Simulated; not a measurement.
## Run report: EuO, single-point calculation (part 2 of 2)

Continued. System: EuO (Fm-3m, 4 atoms in the cell). Method: DFT LDA+U, scalar-relativistic, plane waves, PAW, Ueff = 8 eV on Eu atom 1 f; Ueff = 8 eV on Eu atom 3 f, spin-polarised; cutoff 420 eV, 6×6×6 k-mesh, Gaussian smearing of 0.05 eV, collinear spins. The structure was built on a prototype by a generator; it need not be a known phase. It belongs to a series of runs on one base structure; here: natural orbitals of the symmetric run, filled by rank.

Geometry of the input (Å; fractional positions):
```
0.0000  2.5720  2.5720
2.5720  0.0000  2.5720
5.1439  5.1439  0.0000
Eu 0.5000  0.5000  0.2500
O  0.0000  0.0000  0.0000
Eu 0.5000  0.5000  0.7500
O  -0.0000  0.0000  0.5000
```

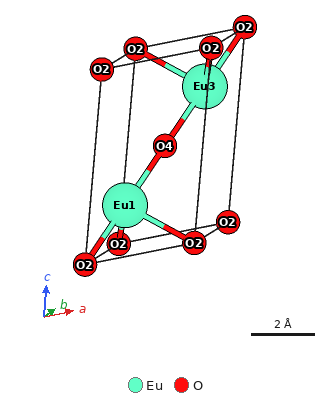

*The structure as given in the input (ball-and-stick view of the reduced cell, seen slightly off an axis; atoms are numbered from 1 in the order of the input).*

## The program's output, continued
```
SCF iter   1: F=—  HF=-18246.331120 eV  |F-HF|=—  |Δ(HF+E_count)|=         —  Δρ=3.15e-1 (↑3.15e-1 ↓3.15e-1)  dr2=1.29e1  dr2_m=5.89e1  M=0.000 μB ∫|m|=14.189 μB  β_m=1.00  ethr=3.10e-3  ⟨swp⟩=5.3  Hψ=4448  notcnv=0  defer=12
preconditioner: auto → Resta (q_TF=auto, 2.556 Å⁻¹)  ε∞=4.7  [insulator: Δε(μ)=3.625 eV  Ē_g=15.090 eV  σ=0.050 eV  W_gap=1.00  n_scr=22 (ndim 8)  ℏωp=29.2 eV  f_vac=0.000  D(μ)=0.00/eV (n_scr^D=0)  ε∞_Penn≈4.7]
spin=Collinear: Resta preconditioning applied to the charge; magnetization (m = ρ↑ − ρ↓) channel mixes plain (no charge-response kernel on spin).
SCF iter   2: F=—  HF=-18230.268496 eV  |F-HF|=—  |Δ(HF+E_count)|=    1.61e1  Δρ=4.82e-2 (↑4.82e-2 ↓4.82e-2)  dr2=2.47e0  dr2_m=9.32e-1  M=0.000 μB ∫|m|=14.153 μB  β_m=1.00  ethr=3.10e-3  ⟨swp⟩=3.1  Hψ=3203  notcnv=0  defer=235
SCF iter   3: F=—  HF=-18236.455857 eV  |F-HF|=—  |Δ(HF+E_count)|=    6.19e0  Δρ=1.80e-2 (↑1.80e-2 ↓1.80e-2)  dr2=4.96e-1  dr2_m=2.35e-2  M=0.000 μB ∫|m|=14.129 μB  β_m=1.00  ethr=3.10e-3  ⟨swp⟩=2.9  Hψ=1876  notcnv=0  defer=235
SCF iter   4: F=—  HF=-18241.698224 eV  |F-HF|=—  |Δ(HF+E_count)|=    5.24e0  Δρ=7.52e-3 (↑7.52e-3 ↓7.52e-3)  dr2=3.95e-2  dr2_m=2.31e-2  M=0.000 μB ∫|m|=14.093 μB  β_m=0.30  ethr=1.08e-3  ⟨swp⟩=2.8  Hψ=2066  notcnv=0  defer=235
SCF iter   5: F=—  HF=-18245.065089 eV  |F-HF|=—  |Δ(HF+E_count)|=    3.37e0  Δρ=6.05e-3 (↑6.05e-3 ↓6.05e-3)  dr2=7.71e-3  dr2_m=2.01e-2  M=0.000 μB ∫|m|=14.089 μB  β_m=0.30  ethr=8.58e-5  ⟨swp⟩=2.5  Hψ=2347  notcnv=0  defer=225
SCF iter   6: F=—  HF=-18246.242549 eV  |F-HF|=—  |Δ(HF+E_count)|=    1.18e0  Δρ=5.45e-3 (↑5.45e-3 ↓5.45e-3)  dr2=3.11e-3  dr2_m=1.74e-2  M=0.000 μB ∫|m|=14.082 μB  β_m=0.30  ethr=1.68e-5  ⟨swp⟩=2.8  Hψ=2011  notcnv=0  defer=225
SCF iter   7: F=—  HF=-18246.775794 eV  |F-HF|=—  |Δ(HF+E_count)|=   5.33e-1  Δρ=4.51e-3 (↑4.51e-3 ↓4.51e-3)  dr2=5.45e-5  dr2_m=1.26e-2  M=0.000 μB ∫|m|=14.075 μB  β_m=0.30  ethr=6.75e-6  ⟨swp⟩=2.7  Hψ=1920  notcnv=0  defer=225
SCF iter   8: F=—  HF=-18247.015635 eV  |F-HF|=—  |Δ(HF+E_count)|=   2.40e-1  Δρ=3.78e-3 (↑3.78e-3 ↓3.78e-3)  dr2=3.00e-5  dr2_m=8.92e-3  M=0.000 μB ∫|m|=14.073 μB  β_m=0.30  ethr=1.19e-7  ⟨swp⟩=4.1  Hψ=2692  notcnv=0  defer=225
Mixer restart at iter 8: flushing history
spin-set hold released at iteration 8 (site moments contracting): the magnetisation degrees of freedom join the quasi-Newton model from the next iteration; the mixer history was flushed
SCF iter   9: F=—  HF=-18247.132981 eV  |F-HF|=—  |Δ(HF+E_count)|=   1.17e-1  Δρ=3.10e-3 (↑3.10e-3 ↓3.10e-3)  dr2=2.29e-5  dr2_m=5.99e-3  M=0.000 μB ∫|m|=14.071 μB  β_m=0.64  ethr=6.52e-8  ⟨swp⟩=3.1  Hψ=2158  notcnv=0  defer=225
SCF iter  10: F=—  HF=-18247.252180 eV  |F-HF|=—  |Δ(HF+E_count)|=   1.19e-1  Δρ=7.66e-4 (↑7.66e-4 ↓7.66e-4)  dr2=4.60e-5  dr2_m=3.51e-4  M=0.000 μB ∫|m|=14.068 μB  β_m=0.82  ethr=4.97e-8  ⟨swp⟩=4.0  Hψ=2921  notcnv=0  defer=225
SCF iter  11: F=—  HF=-18247.252332 eV  |F-HF|=—  |Δ(HF+E_count)|=   1.53e-4  Δρ=1.57e-4 (↑1.57e-4 ↓1.57e-4)  dr2=4.18e-5  dr2_m=3.87e-6  M=0.000 μB ∫|m|=14.069 μB  β_m=0.82  ethr=4.97e-8  ⟨swp⟩=2.7  Hψ=1791  notcnv=0  defer=225
Mixer restart at iter 11: flushing history
SCF iter  12: F=—  HF=-18247.254325 eV  |F-HF|=—  |Δ(HF+E_count)|=         —  Δρ=1.53e-4 (↑1.53e-4 ↓1.53e-4)  dr2=3.96e-5  dr2_m=3.67e-6  M=0.000 μB ∫|m|=14.069 μB  β_m=0.82  ethr=4.97e-8  ⟨swp⟩=1.0  Hψ=973  notcnv=0  defer=225
SCF iter  13: F=—  HF=-18247.302473 eV  |F-HF|=—  |Δ(HF+E_count)|=   4.81e-2  Δρ=1.79e-4 (↑1.79e-4 ↓1.79e-4)  dr2=4.72e-5  dr2_m=6.49e-6  M=0.000 μB ∫|m|=14.073 μB  β_m=0.91  ethr=4.97e-8  ⟨swp⟩=3.5  Hψ=2612  notcnv=0  defer=225
SCF iter  14: F=—  HF=-18247.304215 eV  |F-HF|=—  |Δ(HF+E_count)|=   1.74e-3  Δρ=2.12e-4 (↑2.12e-4 ↓2.12e-4)  dr2=1.03e-4  dr2_m=1.14e-6  M=0.000 μB ∫|m|=14.075 μB  β_m=0.80  ethr=4.97e-8  ⟨swp⟩=2.4  Hψ=2091  notcnv=0  defer=220
SCF iter  15: F=—  HF=-18247.304196 eV  |F-HF|=—  |Δ(HF+E_count)|=   1.86e-5  Δρ=9.03e-5 (↑9.03e-5 ↓9.03e-5)  dr2=1.82e-5  dr2_m=1.44e-7  M=0.000 μB ∫|m|=14.074 μB  β_m=0.71  ethr=4.97e-8  ⟨swp⟩=2.9  Hψ=1788  notcnv=0  defer=220
SCF iter  16: F=—  HF=-18247.304192 eV  |F-HF|=—  |Δ(HF+E_count)|=   4.21e-6  Δρ=2.95e-5 (↑2.95e-5 ↓2.95e-5)  dr2=2.02e-6  dr2_m=1.81e-8  M=0.000 μB ∫|m|=14.074 μB  β_m=0.85  ethr=3.96e-8  ⟨swp⟩=2.2  Hψ=1297  notcnv=0  defer=220
SCF iter  17: F=—  HF=-18247.304192 eV  |F-HF|=—  |Δ(HF+E_count)|=   3.25e-7  Δρ=7.27e-6 (↑7.27e-6 ↓7.27e-6)  dr2=5.25e-8  dr2_m=1.29e-8  M=0.000 μB ∫|m|=14.074 μB  β_m=0.67  ethr=2.17e-10  ⟨swp⟩=20.9  Hψ=11924  notcnv=0
SCF iter  18: F=-18247.304192 eV  HF=-18247.304192 eV  |F-HF|=1.69e-9  |Δ(HF+E_count)|=   3.53e-8  Δρ=1.23e-6 (↑1.23e-6 ↓1.23e-6)  dr2=2.38e-9  dr2_m=3.88e-10  M=0.000 μB ∫|m|=14.074 μB  ethr=1.14e-10  ⟨swp⟩=11.3  Hψ=7682  notcnv=0
SCF 1 converged in 18 iterations: F = -18247.304192 eV  dr2 = 2.38e-9
  greatest PAW one-centre occupation: 1.000 electrons in one spin orbital (limit 2), on the Eu atom at site 2 (counted from 0), in its partial waves of l = 0
SCF converged after 18 iterations
Magnetization: 0.0000 μB (23.0000 up, 23.0000 down)
Absolute magnetization: 14.0743 μB (∫|ρ↑−ρ↓|, with the PAW one-centre terms)
Spin contamination: 7.0123 ħ² per cell (⟨S²⟩ above its minimum at these occupations)
Per-site moments (μB) at R_I (Å): [(6.751527161401642, 1.0609301876250001), (5.993178123112582e-17, 1.060930187625), (-6.75152716140164, 1.060930187625), (-5.172364483631589e-17, 1.0609301876250001)]
Free energy (F): -18247.304192 eV
Harris-Foulkes:  -18247.304192 eV  (|F-HF|=1.69e-9)
Internal energy: -18247.304192 eV  (E = F + TS)
E sigma→0 (E₀):  -18247.304192 eV
Fermi energy:    12.102714 eV
--- Per-component energies (eV) ---
  E_band       = 80.706057
  E_kinetic    = 1051.143012
  E_local      = -3951.981222  (includes V_loc(G=0)·N_el)
  E_nonlocal   = 1073.895192
  E_hartree    = 1546.884813
  E_xc         = -497.113316
  E_vxc        = -592.482316  (∫ρ·V_xc dr)
  E_hubbard    = 0.420446  (on-site DFT+U / exact-exchange correction)
  E_vhub       = -55.029650  (the Hubbard potential's part of the band-sum identity)
  E_paw        = -12679.435490  (= ΣΔE_a)
  E_vpaw       = -538.612002  (= ΣTr[D̂ρ^β])
  E_aug_tail   = 0.004917  (compensation charges beyond the density's cutoff)
  E_ewald      = -4793.586163
  E_core_change = 2.463620  (= ΣΔE_core)
  E_smearing   = -0.000000  (= −TS)
  E_closure    = 0.000000  (closes the sum)
  Σ components = -18247.304192   (vs F -18247.304192, Δ=0.00e0)
--- Specified on-site occupations, and those of the state reported ---
  electrons in the specified blocks: 13.8600 specified, 13.9677 found
  site 0 (l=f) ↑: largest change of an orbital's occupation 0.0270; electrons 6.7900 specified, 6.9655 found; spectral distance 0.0665
  site 2 (l=f) ↓: largest change of an orbital's occupation 0.0270; electrons 6.7900 specified, 6.9655 found; spectral distance 0.0665
  site 2 (l=f) ↑: largest change of an orbital's occupation 0.0197; electrons 0.1400 specified, 0.0183 found; spectral distance 0.0461
  site 0 (l=f) ↓: largest change of an orbital's occupation 0.0197; electrons 0.1400 specified, 0.0183 found; spectral distance 0.0461
--- Forces (eV/Å), atoms counted from 1 ---
  atom   1  Eu     0.00000000     0.00000000     0.00000000
  atom   2  O      0.00000000     0.00000000    -0.00000000
  atom   3  Eu    -0.00000000    -0.00000000     0.00000000
  atom   4  O     -0.00000000    -0.00000000     0.00000000
  max |Σ_I F_I| component: 5.36e-29 eV/Å
--- Stress (GPa, compression-positive) ---
       -5.523888       0.104699      -0.104699
        0.104699      -5.523888      -0.104699
       -0.104699      -0.104699      -5.523888
  P = ⅓ Tr σ = -5.5239 GPa (-55.239 kbar)
--- Band table (eV; the first three rows and the last of 64) ---
  k-point 0 ↑: bands = ["-26.9715", "-24.0327", "-7.0618", "-5.5894", "-5.5894", "-4.7406", "-4.4651", "-3.3118", "-3.3118", "-2.3841", "7.7218", "8.8091", "8.8091", "9.3777", "9.3834", "9.3834", "10.3540", "10.5610", "10.5610", "10.7073", "11.3342", "11.3692", "11.3692", "13.7369", "15.7338", "15.8324", "15.8324", "16.4965", "18.1484", "18.1484", "18.8194", "18.8194", "18.8581", "21.8006", "22.2515", "22.2515"]
  k-point 1 ↑: bands = ["-26.9713", "-24.0332", "-7.0031", "-5.5894", "-5.5894", "-5.1009", "-4.1336", "-3.3120", "-3.3120", "-2.4128", "7.8160", "8.8399", "8.8399", "9.2507", "9.3754", "9.3754", "10.3464", "10.5576", "10.5576", "10.7073", "11.2325", "11.3072", "11.3072", "14.1035", "15.6593", "15.9720", "15.9720", "16.4228", "18.3196", "18.3196", "18.4322", "18.6151", "18.6151", "21.7141", "21.7141", "22.0054"]
  k-point 2 ↑: bands = ["-26.9709", "-24.0341", "-6.8592", "-5.5893", "-5.5893", "-5.5082", "-3.8012", "-3.3123", "-3.3123", "-2.4794", "8.0795", "8.9097", "8.9097", "8.9218", "9.3546", "9.3546", "10.3276", "10.5508", "10.5508", "10.7073", "11.0862", "11.1838", "11.1838", "14.9889", "15.5331", "16.2787", "16.3460", "16.3460", "17.4186", "18.0108", "18.0108", "18.8825", "18.8825", "20.8685", "20.8685", "22.3593"]
  k-point 31 ↓: bands = ["-26.8987", "-23.9356", "-6.6266", "-6.6181", "-5.9423", "-4.9059", "-4.8675", "-3.7138", "-2.9941", "-2.9807", "8.5565", "8.5684", "9.1859", "9.1934", "9.5549", "9.5750", "10.5491", "10.5738", "10.5874", "10.6198", "10.6847", "10.6850", "10.7072", "15.6218", "15.6703", "16.4762", "17.0333", "18.9122", "18.9157", "19.7114", "19.9715", "21.5538", "21.5990", "22.2831", "22.3080", "22.9211"]
Occupation matrices written to [file]
--- Löwdin populations: 4 sites ---
  site symbol       q [e]    m [muB]
     0     Eu     16.4339     7.0290
     1      O      6.5328     0.0000
     2     Eu     16.4339    -7.0290
     3      O      6.5328     0.0000
  spilling = 0.001450 (of n_electrons = 46.000000)
--- Occupation matrices: 2 shells (run DFT+U table (all-electron-ortho-atomic); ε = 5.56e-4) ---
  Eu0 f_4F: site group Oh (m-3m); on the run's cell D3d (-3m)
  Eu0 f_4F up     Tr n = 6.9655  λ = 0.993 0.994 0.994 0.994 0.997 0.997 0.997  [xyz 1.00 (A2u 1.00) A2u(1.00)/A2u(1.00) | 2× z3 0.33 (T1u 0.99) T1u(0.99)/Eu(1.00) | z3 0.33 (T1u 1.00) T1u(1.00)/A2u(1.00) | 3× z(x2-y2) 0.33 (T2u 0.99) T2u(0.99)/Eu(0.67)]
  Eu0 f_4F dn     Tr n = 0.0183  λ = 0.000 0.002 0.002 0.002 0.004 0.004 0.004  [xyz 1.00 (A2u 1.00) A2u(1.00)/A2u(1.00) | 3× z(x2-y2) 0.33 (T2u 1.00) T2u(1.00)/Eu(0.67) | 3× z3 0.33 (T1u 1.00) T1u(1.00)/Eu(0.67)]
  specified occupation → Eu0 f_4F up: matrix, ‖Δ‖_F = 0.0665, Tr Δ = -0.1755, displaced = 0.0878, d_λ = 0.0665; orbital distance = 0.0000
  specified occupation → Eu0 f_4F dn: matrix, ‖Δ‖_F = 0.0461, Tr Δ = +0.1217, displaced = 0.0608, d_λ = 0.0461; orbital distance = 0.0000
  Eu2 f_4F: site group Oh (m-3m); on the run's cell D3d (-3m)
  Eu2 f_4F up     Tr n = 0.0183  λ = 0.000 0.002 0.002 0.002 0.004 0.004 0.004  [xyz 1.00 (A2u 1.00) A2u(1.00)/A2u(1.00) | 3× z(x2-y2) 0.33 (T2u 1.00) T2u(1.00)/Eu(0.67) | 3× z3 0.33 (T1u 1.00) T1u(1.00)/Eu(0.67)]
  Eu2 f_4F dn     Tr n = 6.9655  λ = 0.993 0.994 0.994 0.994 0.997 0.997 0.997  [xyz 1.00 (A2u 1.00) A2u(1.00)/A2u(1.00) | 2× z3 0.33 (T1u 0.99) T1u(0.99)/Eu(1.00) | z3 0.33 (T1u 1.00) T1u(1.00)/A2u(1.00) | 3× z(x2-y2) 0.33 (T2u 0.99) T2u(0.99)/Eu(0.67)]
  specified occupation → Eu2 f_4F up: matrix, ‖Δ‖_F = 0.0461, Tr Δ = +0.1217, displaced = 0.0608, d_λ = 0.0461; orbital distance = 0.0000
  specified occupation → Eu2 f_4F dn: matrix, ‖Δ‖_F = 0.0665, Tr Δ = -0.1755, displaced = 0.0878, d_λ = 0.0665; orbital distance = 0.0000
  Tr n, λ and their labels are of the run-group-symmetrised matrices; stabiliser: 24 of 48 elements of G0×{1,Θ} (closed), max defect 6.0e-15 at τ = 1.2e-4
```

## Results in brief

```csv
quantity,value
outcome,converged
space group (tolerance 0.01 Å),Fm-3m (225)
electrons treated,46
free energy,−18247.3042 eV
Fermi energy,12.103 eV
gap on the k-point mesh,1.47 eV
net moment of the cell,0.00 μB
integrated absolute moment,14.07 μB
pressure,−5.52 GPa
largest force (length of the vector),under 0.001 eV/Å
hardware,"4 threads of Arm Neoverse V2, 24 GiB of memory available, shared host"
wall time,3.3 s (CPU time 12 s)
peak memory,0.51 GiB
```

## Remarks

DFT+U on an f shell has many self-consistent states, and spin–orbit coupling is left out here. The cell is under a tension of 5.5 GPa at this level, so it is not at its volume of zero pressure.
